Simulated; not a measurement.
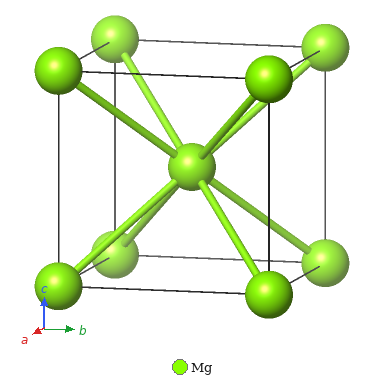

System: Mg, space group Im-3m (No. 229). The picture shows the conventional cell.

The given structure:
```cif
data_structure
_symmetry_space_group_name_H-M 'P 1'
_symmetry_Int_Tables_number 1
_cell_length_a 3.0381
_cell_length_b 3.0381
_cell_length_c 3.0381
_cell_angle_alpha 109.471
_cell_angle_beta 109.471
_cell_angle_gamma 109.471
_cell_volume 21.59
loop_
_atom_site_label
_atom_site_type_symbol
_atom_site_fract_x
_atom_site_fract_y
_atom_site_fract_z
_atom_site_occupancy
Mg1 Mg 0.00000 0.00000 0.00000 1
```

How it was computed, with an electronic-structure code: plane-wave DFT, scalar-relativistic PAW made under PBE with cores redone for the functional, no dispersion; the given relaxed cell is scaled uniformly, energy at zero smearing counts from the unscaled cell, pressure at the given Fermi-Dirac smearing is positive in compression. Level: LDA, no spin polarisation.

```tsv
setting	value
wave cutoff	420 eV
smearing width	0.1 eV
k mesh	14×14×14
```

V(given) is 21.59 Å³/atom.

Predict the energy change per atom against V/V(given). The V/V(given) takes the values 0.88, 0.92, 0.96, 1.00, 1.04, 1.08, 1.12.

A third-order Birch–Murnaghan fit gives V0 = 21.58 Å³/atom, B0 = 39.1 GPa and B′ = 4.1. The energy change per atom is 46.81 meV at V/V(given) 0.88 and 31.48 meV at 1.12; the lowest computed point is at V/V(given) 1.00 (0.00 meV), and no other minimum shows.

```csv
V/V(given),energy change per atom (meV)
0.88,46.81
0.92,19.29
0.96,4.46
1.00,0.00
1.04,4.02
1.08,14.94
1.12,31.48
```

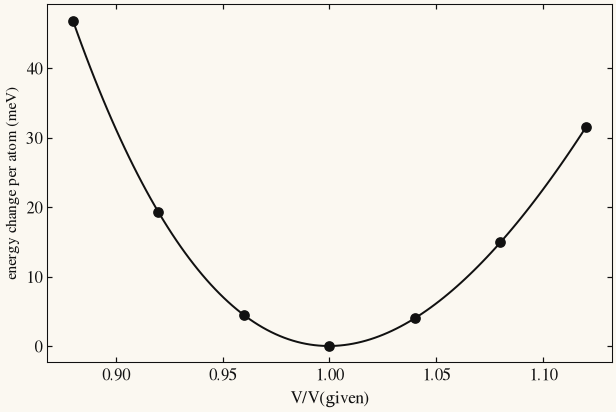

Cost: 7 timed runs behind this took 0.67 to 1.2 s of wall time each (median 0.79 s), on 2 threads of Arm Neoverse V2. The hosts were shared with other jobs. The program was a development build.
